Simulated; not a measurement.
# Ga2SSe bilayer (AB) in a perpendicular field

What dipole does a perpendicular field induce in the Ga2SSe bilayer (AB), and does the gap follow? A positive field points along +c.

Main program and level: unnamed code; plane-wave DFT, r2SCAN-D4, built-in PAW, in the first sound run; inputs show where later runs differ.

**1. Set-up**

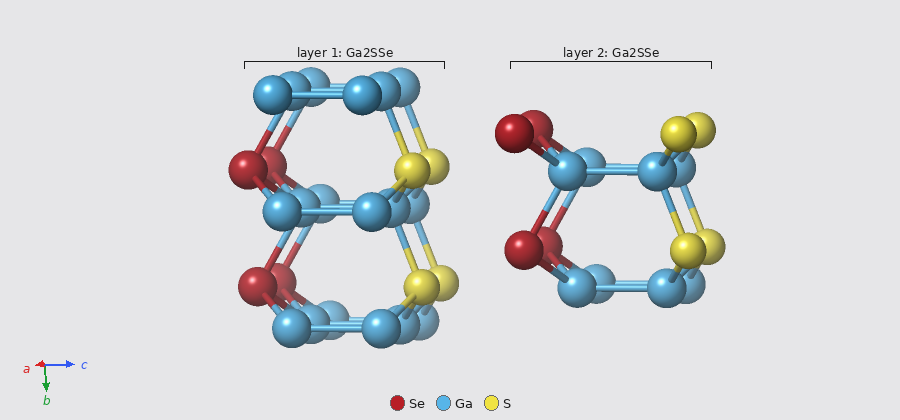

The cell as given, from the side, with the c axis across the page (selenium red, gallium blue, sulfur yellow). 2×2×1 cells are drawn. Some periodic images of atoms are drawn too.

The cell holds 8 atoms: 2 Se, 4 Ga and 2 S. Cell: a = 3.705 Å, b = 3.705 Å, c = 55.009 Å, α = 90.0°, β = 90.0°, γ = 120.0°. Regions: layer 1: Ga2SSe, 4 atoms (1 Se, 2 Ga and 1 S); layer 2: Ga2SSe, 4 atoms (1 Se, 2 Ga and 1 S). Vacuum lies along c.

**2. Relaxation**

The starting cell is a guess, so the in-plane lattice and the atoms are relaxed first, with the slab cut off from its images along the normal.

Contents of input.yaml:

```yaml
crystal:
  lattice:
    - [3.705, 0.0, 0.0]
    - [-1.8525, 3.208624121, 0.0]
    - [0.0, 0.0, 55.009350595]
  atoms:
    - { symbol: Se, position: [0.3333333333, 0.6666666667, 0.3908426434] }
    - { symbol: Ga, position: [0.0, 0.0, 0.4125570936] }
    - { symbol: Ga, position: [0.0, 0.0, 0.4569131889] }
    - { symbol: S, position: [0.3333333333, 0.6666666667, 0.4722774404] }
    - { symbol: Se, position: [0.6666666667, 0.3333333333, 0.5277225596] }
    - { symbol: Ga, position: [0.3333333333, 0.6666666667, 0.5494370098] }
    - { symbol: Ga, position: [0.3333333333, 0.6666666667, 0.5937931051] }
    - { symbol: S, position: [0.6666666667, 0.3333333333, 0.6091573566] }
  periodic: [true, true, false]
kpoints:
  mp_grid: { grid: [12, 12, 1] }
hamiltonian:
  xc: r2scan
  dispersion: d4
scf:
  occupations: { method: fermi_dirac, width: 0.05 }
  convergence: { dr2_threshold: 1.0e-09 }
relax:
  f_tol: 0.004
  max_steps: 90
  cell: {}
output:
  write_potential: true
  write_density: true
  volumetric_format: npy
```

The run is started by

```bash
$ dft run input.yaml --threads 4 --pin off --max-ram 12288MiB --backend cpu --events-out ev --progress --plain --runs-dir out
```

Numbers of over 12 decimals in the logs are rounded to 6 here.

The program printed:

```text
Warning: relax.cell: scf.convergence.dr2_threshold = 1e-9 eV is looser than the 1.65148840865e-10 eV advised for a relaxation that steers and ends on the stress (1e-10 eV for each atom of the cell: 8, times the square of relax.cell.stress_2d_tol = 0.05 N/m over 22.0 Å (the atoms' height at the walk's start and 5 Å past either face), 2.272e-2 GPa, over a crystal's default 0.05). What an SCF threshold leaves in a stress goes as its square root, and in the free energy as the threshold itself, and one threshold admits the most on a small cell: [figures from the program's tests cut] Set scf.convergence.dr2_threshold to 1.65148840865e-10 eV or tighter. [rest of the remark cut]
Engine: dft, x86_64-unknown-linux-gnu
Pseudopotentials: kind: paw
Pseudopotential: Se, paw, valence charge 16, recommended cutoff 500 eV (meta_gga), Se.paw
Pseudopotential: Ga, paw, valence charge 13, recommended cutoff 500 eV (meta_gga), Ga.paw
Pseudopotential: S, paw, valence charge 6, recommended cutoff 500 eV (meta_gga), S.paw
Functional definition: r2SCAN
  parameter k0 = 0.174
  parameter k1 = 0.065
  parameter a1 = 4.9479
  exchange = r2scan_x(k0 = k0, k1 = k1, a1 = a1)
  correlation = r2scan_c
Crystal: 8 atoms, lattice volume = 653.949 Å³
Basis set: ecut = 500 eV, 16617 PW (Γ), exchange–correlation on 120×120×1620 points (64 copies of the dense FFT grid, shifted against one another)
Bands: 58, of which v1, the nominal top of the filled ones, is band 48 counted from 1 (47 counted from 0)
Symmetry: 6 space group operations
Space group: P3m1 (ITA 156), of the structure as read, at distance tolerance 8.7e-5 Å
k-points: 19 of 144 (time reversal used)
Non-local potential: Se, projectors of the file, l = 0: 2, l = 1: 2, l = 2: 3, l = 3: 1
Non-local potential: Ga, projectors of the file, l = 0: 2, l = 1: 2, l = 2: 3, l = 3: 1
Non-local potential: S, projectors of the file, l = 0: 2, l = 1: 2, l = 2: 2
PAW form: soft (Blöchl's): semilocal exchange-correlation on the pseudo side does not see the compensation charge
PAW frozen core: Se, regenerated for the run's functional (the file was generated under x = pbe(κ = 0.804, μ = 0.219515), c = pbe(β = 0.066725))
PAW frozen core: Ga, regenerated for the run's functional (the file was generated under x = pbe(κ = 0.804, μ = 0.219515), c = pbe(β = 0.066725))
PAW frozen core: S, regenerated for the run's functional (the file was generated under x = pbe(κ = 0.804, μ = 0.219515), c = pbe(β = 0.066725))
PAW one-centre angular grid: Se, 590 points (default); XC on 160 Gauss nodes
PAW one-centre angular grid: Ga, 590 points (default); XC on 160 Gauss nodes
PAW one-centre angular grid: S, 302 points (default); XC on 160 Gauss nodes
Initial density: superposition of atomic densities (neutral atoms: chi_scale 0, normalization atom), corrected by the library's trained network
Initial wavefunctions: pseudopotential atomic-orbital guess
Functional: x = r2scan, c = r2scan; τ floored in thin density (d = 2e-4 eV/Å³)
SCF iter   1: F=—  HF=-27935.304359 eV  |F-HF|=—  |Δ(HF+E_count)|=         —  Δρ=4.25e-3  dr2=5.93e-2  dr2_τ=2.92e-2  ethr=1.77e-3  ⟨swp⟩=11.6  Hψ=5903  notcnv=0  defer=13
preconditioner: auto → Resta (q_TF=auto, 1.982 Å⁻¹)  ε∞=1.7  [insulator: Δε(μ)=1.548 eV  Ē_g=15.246 eV  σ=0.050 eV  W_gap=1.00  n_scr=64 (ndim 8)  ℏωp=12.7 eV  f_vac=0.718  D(μ)=0.00/eV (n_scr^D=0)  ε∞_Penn≈1.7  vacuum switching on, ρ_ref=1.7e-2 e/Å³]
SCF iter   2: F=—  HF=-27935.361134 eV  |F-HF|=—  |Δ(HF+E_count)|=   5.68e-2  Δρ=1.36e-3  dr2=2.46e-2  dr2_τ=5.84e-4  ethr=6.17e-5  ⟨swp⟩=3.7  Hψ=2891  notcnv=0  defer=77
SCF iter   3: F=—  HF=-27935.359464 eV  |F-HF|=—  |Δ(HF+E_count)|=   1.67e-3  Δρ=1.06e-3  dr2=1.14e-2  dr2_τ=7.80e-5  ethr=2.56e-5  ⟨swp⟩=3.1  Hψ=1895  notcnv=0  defer=77
SCF iter   4: F=—  HF=-27935.360314 eV  |F-HF|=—  |Δ(HF+E_count)|=   8.50e-4  Δρ=6.89e-4  dr2=8.13e-3  dr2_τ=5.71e-5  ethr=1.19e-5  ⟨swp⟩=2.9  Hψ=1826  notcnv=0  defer=82
SCF iter   5: F=—  HF=-27935.359589 eV  |F-HF|=—  |Δ(HF+E_count)|=   7.25e-4  Δρ=3.48e-4  dr2=1.06e-3  dr2_τ=6.19e-6  ethr=8.47e-6  ⟨swp⟩=2.3  Hψ=1258  notcnv=0  defer=82
SCF iter   6: F=—  HF=-27935.359519 eV  |F-HF|=—  |Δ(HF+E_count)|=   7.08e-5  Δρ=8.19e-5  dr2=7.80e-5  dr2_τ=4.95e-7  ethr=1.11e-6  ⟨swp⟩=2.8  Hψ=1799  notcnv=0  defer=82
SCF iter   7: F=—  HF=-27935.359519 eV  |F-HF|=—  |Δ(HF+E_count)|=   1.88e-7  Δρ=2.52e-5  dr2=5.44e-6  dr2_τ=5.02e-8  ethr=8.13e-8  ⟨swp⟩=3.1  Hψ=2024  notcnv=0  defer=82
SCF iter   8: F=—  HF=-27935.359628 eV  |F-HF|=—  |Δ(HF+E_count)|=   1.09e-4  Δρ=1.03e-5  dr2=5.74e-6  dr2_τ=4.32e-8  ethr=5.67e-9  ⟨swp⟩=2.8  Hψ=1915  notcnv=0  defer=81
SCF iter   9: F=—  HF=-27935.359627 eV  |F-HF|=—  |Δ(HF+E_count)|=   6.34e-7  Δρ=4.55e-6  dr2=2.56e-7  dr2_τ=3.62e-9  ethr=5.67e-9  ⟨swp⟩=2.4  Hψ=1229  notcnv=0  defer=81
SCF iter  10: F=—  HF=-27935.359627 eV  |F-HF|=—  |Δ(HF+E_count)|=   1.62e-8  Δρ=1.36e-6  dr2=1.60e-8  dr2_τ=4.13e-10  ethr=2.67e-10  ⟨swp⟩=2.9  Hψ=2073  notcnv=0  defer=81
SCF iter  11: F=—  HF=-27935.359627 eV  |F-HF|=—  |Δ(HF+E_count)|=   5.13e-9  Δρ=5.64e-7  dr2=2.02e-9  dr2_τ=5.68e-11  ethr=1.67e-11  ⟨swp⟩=2.8  Hψ=1985  notcnv=0  defer=81
SCF iter  12: F=-27935.359627 eV  HF=-27935.359627 eV  |F-HF|=7.68e-10  |Δ(HF+E_count)|=   2.46e-9  Δρ=2.78e-7  dr2=5.85e-10  dr2_τ=1.66e-11  ethr=1.04e-12  ⟨swp⟩=11.1  Hψ=8171  notcnv=0
SCF 1 converged in 12 iterations: F = -27935.359627 eV  dr2 = 5.85e-10
  greatest PAW one-centre occupation: 1.000 electrons in one spin orbital (limit 2), on the Se atom at site 0 (counted from 0), in its partial waves of l = 2
relax step   1: F+E_penalty+E_count = -27935.35962745 eV  Δ(F+E_penalty+E_count) = +0.000e0 eV  max|allowed force component| = 1.246e0 eV/Å  Δτ_max = 0.0000 Å  P = +1.407 N/m  Ω = 653.949 Å³  fix = [c, alpha, beta]  reactions: c +0.000 N/m  (12 SCF iters, accepted)
Crystal: 8 atoms, lattice volume = 641.065 Å³
Basis set: ecut = 500 eV, 16401 PW (Γ), exchange–correlation on 120×120×1620 points (64 copies of the dense FFT grid, shifted against one another)
Initial density: handed on by an earlier stage of this run
Initial wavefunctions: those handed on with the density
iter 1 solved again at ethr=3.25e-4 eV; its pass at ethr=3.10e-3 eV (dr2=3.12e-1 eV) is discarded
SCF iter   1: F=—  HF=-27935.537183 eV  |F-HF|=—  |Δ(HF+E_count)|=         —  Δρ=4.99e-3  dr2=3.14e-1  dr2_τ=2.80e-1  ethr=3.25e-4  ⟨swp⟩=2.7  Hψ=6262  notcnv=0
[...]
SCF 3 converged in 13 iterations: F = -27935.594737 eV  dr2 = 3.51e-10
relax step   3: F+E_penalty+E_count = -27935.59473749 eV  Δ(F+E_penalty+E_count) = -9.542e-3 eV  max|allowed force component| = 1.134e-1 eV/Å  Δτ_max = 0.1949 Å  P = -0.074 N/m  Ω = 642.011 Å³  energy of the carried Pulay correction = +7.577e-4 eV  fix = [c, alpha, beta]  reactions: c -0.000 N/m  (13 SCF iters, accepted)
[...]
relax step   4: F+E_penalty+E_count = -27935.59808668 eV  Δ(F+E_penalty+E_count) = -3.349e-3 eV  max|allowed force component| = 2.889e-2 eV/Å  Δτ_max = 0.0499 Å  P = +0.005 N/m  Ω = 640.472 Å³  energy of the carried Pulay correction = +8.564e-4 eV  fix = [c, alpha, beta]  reactions: c +0.000 N/m  (11 SCF iters, accepted)
[...]
relax step   5: F+E_penalty+E_count = -27935.59838276 eV  Δ(F+E_penalty+E_count) = -2.961e-4 eV  max|allowed force component| = 1.101e-2 eV/Å  Δτ_max = 0.0230 Å  P = +0.017 N/m  Ω = 640.770 Å³  energy of the carried Pulay correction = +8.372e-4 eV  fix = [c, alpha, beta]  reactions: c +0.000 N/m  (10 SCF iters, accepted)
[...]
relax step   6: F+E_penalty+E_count = -27935.59838855 eV  Δ(F+E_penalty+E_count) = -5.784e-6 eV  max|allowed force component| = 1.486e-3 eV/Å  Δτ_max = 0.0007 Å  P = +0.006 N/m  Ω = 640.886 Å³  energy of the carried Pulay correction = +8.298e-4 eV  fix = [c, alpha, beta]  reactions: c +0.000 N/m  (8 SCF iters, accepted)
Basis set: ecut = 500 eV, 16401 PW (Γ), exchange–correlation on 108×108×1620 points (64 copies of the dense FFT grid, shifted against one another)
Initial wavefunctions: pseudopotential atomic-orbital guess (no wavefunctions were taken with the density)
iter 1 solved again at ethr=9.05e-8 eV; its pass at ethr=3.10e-3 eV (dr2=8.69e-5 eV) is discarded
SCF iter   1: F=—  HF=-27935.597508 eV  |F-HF|=—  |Δ(HF+E_count)|=         —  Δρ=1.30e-5  dr2=3.56e-7  dr2_τ=2.67e-7  ethr=9.05e-8  ⟨swp⟩=6.1  Hψ=10928  notcnv=0
preconditioner: auto → Resta (q_TF=auto, 1.988 Å⁻¹)  ε∞=1.7  [insulator: Δε(μ)=2.144 eV  Ē_g=15.083 eV  σ=0.050 eV  W_gap=1.00  n_scr=52 (ndim 8)  ℏωp=12.8 eV  f_vac=0.708  D(μ)=0.00/eV (n_scr^D=0)  ε∞_Penn≈1.7  vacuum switching on, ρ_ref=1.6e-2 e/Å³]
SCF iter   2: F=—  HF=-27935.597612 eV  |F-HF|=—  |Δ(HF+E_count)|=   1.05e-4  Δρ=8.52e-6  dr2=1.95e-7  dr2_τ=1.24e-8  ethr=3.71e-10  ⟨swp⟩=3.2  Hψ=2541  notcnv=0
SCF iter   3: F=—  HF=-27935.597612 eV  |F-HF|=—  |Δ(HF+E_count)|=   1.02e-7  Δρ=1.57e-6  dr2=7.04e-8  dr2_τ=1.47e-9  ethr=2.03e-10  ⟨swp⟩=2.3  Hψ=1919  notcnv=0
SCF iter   4: F=—  HF=-27935.597612 eV  |F-HF|=—  |Δ(HF+E_count)|=   2.14e-8  Δρ=7.66e-7  dr2=2.39e-8  dr2_τ=2.92e-10  ethr=7.33e-11  ⟨swp⟩=2.7  Hψ=2025  notcnv=0
SCF iter   5: F=-27935.597612 eV  HF=-27935.597612 eV  |F-HF|=3.38e-10  |Δ(HF+E_count)|=   2.14e-9  Δρ=3.79e-7  dr2=7.58e-10  dr2_τ=2.06e-11  ethr=1.04e-12  ⟨swp⟩=13.5  Hψ=9504  notcnv=0
SCF 7 converged in 5 iterations: F = -27935.597612 eV  dr2 = 7.58e-10
relax step   7: F+E_penalty+E_count = -27935.59761214 eV  Δ(F+E_penalty+E_count) = +7.764e-4 eV  max|allowed force component| = 1.437e-3 eV/Å  Δτ_max = 0.0000 Å  P = -0.001 N/m  Ω = 640.886 Å³  fix = [c, alpha, beta]  reactions: c -0.000 N/m  stress off target by 5.18e-4 N/m on what of the cell is left free  SCF on the basis re-selected at this cell (its energy is not comparable with the rows above)  (5 SCF iters)
basis re-selected at this cell: Δ(F+E_penalty+E_count) = +7.764e-4 eV, ΔP = -0.007 N/m vs the last step (what re-selecting the basis moved, of the pressure what is left beyond the Pulay correction that the steps carried, after the strain that the cell walked since its last selection, with what the two solves' SCF thresholds leave and, on support functions, any second-order correction that the steps lacked; it is no measure of the basis error at this ecutwfc). The dense FFT grid was sized anew with the basis: this SCF ran on 27×27×405 points, the steps before it on 30×30×405, so part of this shift can come from that change (see relax.cell in the input reference). [rest of the remark cut]
WARN: The output density's exchange-correlation potential varies sharply where the density is thin. Do not read a vacuum level from v_tot or v_xc, or from such a field of the output density. On a cell that repeats whose density bears no net charge and no dipole along the vacuum's axis use v_es (v_loc + v_h of the components); under efield.dipole_correction with no amplitude use v_es + v_field, which holds any externa [...]
SCF converged after 5 iterations
Free energy (F): -27935.597612 eV
Harris-Foulkes:  -27935.597612 eV  (|F-HF|=3.38e-10)
Internal energy: -27935.597612 eV  (E = F + TS)
E sigma→0 (E₀):  -27935.597612 eV
Fermi energy:    -4.822674 eV
--- Per-component energies (eV) ---
  E_band       = -2325.117390
  E_kinetic    = 910.505115
  E_local      = -639609.018978  (includes V_loc(G=0)·N_el)
  E_nonlocal   = 574.480619
  E_hartree    = 318850.624754
  E_xc         = -628.730086
  E_vxc        = -637.667920  (∫ρ·V_xc dr)
  E_paw        = -13084.852904  (= ΣΔE_a)
  E_vpaw       = -1296.740239  (= ΣTr[D̂ρ^β])
  E_aug_tail   = -0.000589  (compensation charges beyond the density's cutoff)
  E_vtau       = 32.074971  (kinetic-family band-sum trace: ∫τ·v_τ [+ j·A + Jᵃ·Aᵃ] dr)
  E_ewald      = 305058.657490
  E_disp       = -0.901678  (pairwise vdW)
  E_core_change = -6.361353  (= ΣΔE_core)
  E_smearing   = -0.000000  (= −TS)
  E_closure    = -0.000000  (closes the sum)
  Σ components = -27935.597612   (vs F -27935.597612, Δ=0.00e0)
--- Forces (eV/Å), atoms counted from 1 ---
  atom   1  Se     0.00000000     0.00000000     0.00051202
  atom   2  Ga    -0.00000000    -0.00000000    -0.00076103
  atom   3  Ga    -0.00000000    -0.00000000    -0.00004436
  atom   4  S      0.00000000     0.00000000     0.00024628
  atom   5  Se     0.00000000     0.00000000     0.00126516
  atom   6  Ga    -0.00000000    -0.00000000    -0.00143577
  atom   7  Ga    -0.00000000    -0.00000000    -0.00029229
  atom   8  S      0.00000000     0.00000000     0.00052079
  max |Σ_I F_I| component: 1.08e-5 eV/Å
--- 2D stress c σ (N/m, compression-positive) ---
       -0.000518      -0.000000       0.000000
       -0.000000      -0.000518       0.000000
        0.000000       0.000000      -0.000000
  P = ½ c Tr σ = -0.0005 N/m
--- Band table (eV; the first three rows and the last of 19) ---
  k-point 0: bands = [... 44 lower, -6.5864, -6.4140, -6.4140, -5.9447, -3.6456, -3.2360, -2.4261, -2.1936 (-2.1936°), ... 6 higher]
  k-point 1: bands = [... 44 lower, -6.7145, -6.5415, -6.4990, -5.9164, -3.2192, -2.8760, -2.0159 (-2.0159°), -1.7940 (-1.7940°), ... 6 higher]
  k-point 2: bands = [... 44 lower, -7.0304, -6.8559, -6.4559, -5.9828, -2.6927, -2.4330, -2.2570, -2.0433, ... 6 higher]
  k-point 18: bands = [... 44 lower, -7.9905, -7.9164, -7.7550, -7.6461, -3.4305, -3.2792, -2.2414, -2.0515, ... 6 higher]
  ° read free of the cell's end (the report's vacuum.weakly_bound_levels)
--- Relaxed structure (6 steps of the walk, 6 accepted, 1 SCFs on fresh bases) ---
  F+E_penalty+E_count = -27935.59761214 eV   max|allowed force component| = 1.437e-3 eV/Å   (the final SCF, on the basis selected at the relaxed cell)
  cell:  # Å, volume = 640.8860 Å³
    - [3.667810, 2.752611506569249e-18, 0]
    - [-1.833905, 3.176417, 0]
    - [0, 0, 55.009350595]
  atoms:
    - { symbol: Se, position: [0.333333, 0.666667, 0.386481] }
    - { symbol: Ga, position: [-2.9148226562428924e-17, -3.238150488543893e-17, 0.408217] }
    - { symbol: Ga, position: [-2.9433815198848336e-17, -3.238150488543892e-17, 0.452457] }
    - { symbol: S, position: [0.333333, 0.666667, 0.471127] }
    - { symbol: Se, position: [0.666667, 0.333333, 0.530525] }
    - { symbol: Ga, position: [0.333333, 0.666667, 0.552228] }
    - { symbol: Ga, position: [0.333333, 0.666667, 0.596473] }
    - { symbol: S, position: [0.666667, 0.333333, 0.615192] }
```

Elapsed: 2.6 min, on 4 threads of AMD EPYC 9R14 (Zen 4), shared host; peak memory 2.9 GiB; 10 min of CPU time.

The steps of the relaxation:

```
step  energy less that of the first step (eV)  largest force component (eV/Å)  volume (Å³)
   1                                   0.0000                          1.2456       653.95
   2                                  -0.2256                          0.1542       641.06
   3                                  -0.2351                          0.1134       642.01
   4                                  -0.2385                          0.0289       640.47
   5                                  -0.2388                          0.0110       640.77
   6                                  -0.2388                          0.0015       640.89
  7*                                  -0.2380                          0.0014       640.89
```

Relaxation steps marked * repeat the geometry before them on a plane-wave basis chosen anew for their cell, so energy and pressure can jump there.

The run keeps the 6 symmetry operations that it works with, so distortions that break them were not tested.

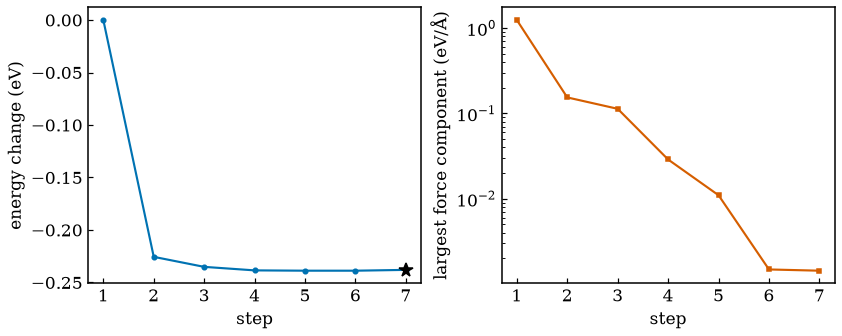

Energy and largest force along the relaxation. Stars mark steps on a basis chosen anew.

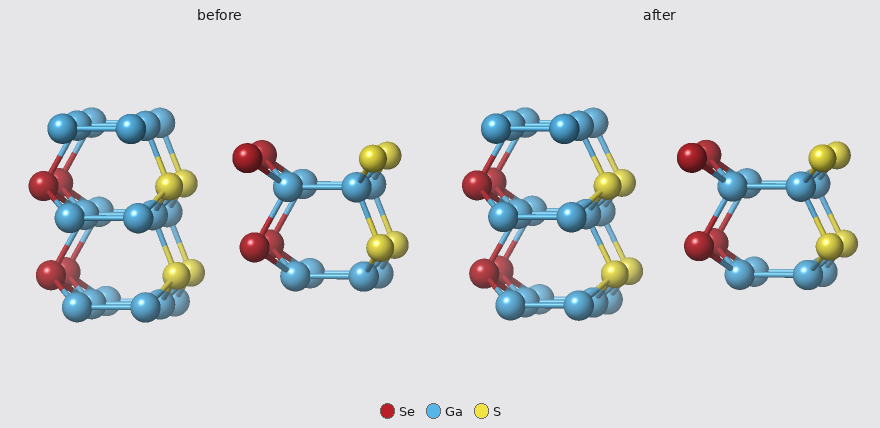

Before and after, at one scale.

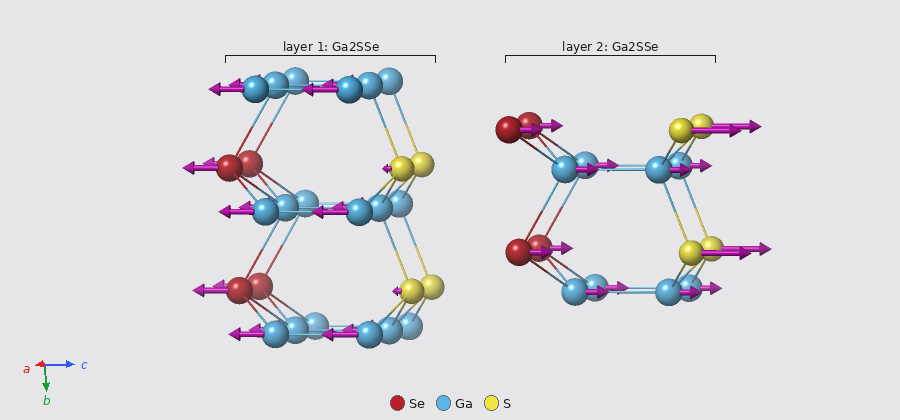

Displacements in the relaxation, exaggerated, measured against the changing cell; the longest in the cell stands for 0.33 Å. 2×2×1 cells are drawn. Some periodic images of atoms are drawn too.

```
cell as run  before  after  change
      a (Å)   3.705  3.668  -1.0 %
      b (Å)   3.705  3.668  -1.0 %
```

The atoms that moved most (Å, along periodic axes as changes of fractional coordinates times the final cell, across vacuum about the mean position):

```
atom     dx     dy      dz  length
  S8  0.000  0.000   0.332   0.332
 Ga3  0.000  0.000  -0.245   0.245
 Se1  0.000  0.000  -0.240   0.240
 Ga2  0.000  0.000  -0.239   0.239
 Se5  0.000  0.000   0.154   0.154
 Ga6  0.000  0.000   0.154   0.154
 Ga7  0.000  0.000   0.147   0.147
  S4  0.000  0.000  -0.063   0.063
```

This step gave:

- gap on the k-mesh: 2.144 eV

The lattice constant a goes from 3.705 to 3.668 Å.

(Continued in part 2 of 4.)

[Logs are printed without paths, hosts, clocks, repeated set-up lines and the standing remarks that a program may print on its own settings, such as how far it seeks lower states.]

[Hosts, paths, dates, database ids (printed as entryN), source tags and the programs' standing remarks are cut or masked in the printed files.]

[Maps of the electrostatic potential energy from the program leave out the sawtooth potential of an applied field or a dipole correction, so their vacuum need not be flat; planar profiles and work functions include it.]
